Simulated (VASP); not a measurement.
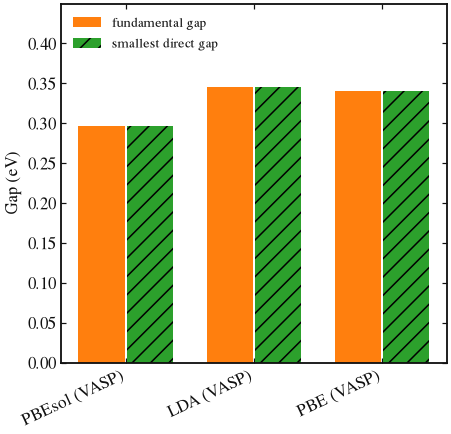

Gaps of InGaN₂, space group P3m1 (No. 156), 4 atoms in the cell, at several levels of theory on one cell (VASP, plane waves and PAW; edges over the mesh and the special points).

How does the gap depend on the level, and does its kind change?

Answer. In rising order: PBEsol (VASP) 0.30 eV, PBE (VASP) 0.34 eV and LDA (VASP) 0.35 eV. It is direct at every level.

Timing: 3 timed runs behind this (inputs of 4 atoms) needed 63 to 68 s of wall time each, on one MPI rank of Intel Xeon 6975P-C. The hosts were shared with other jobs, which can slow a run.
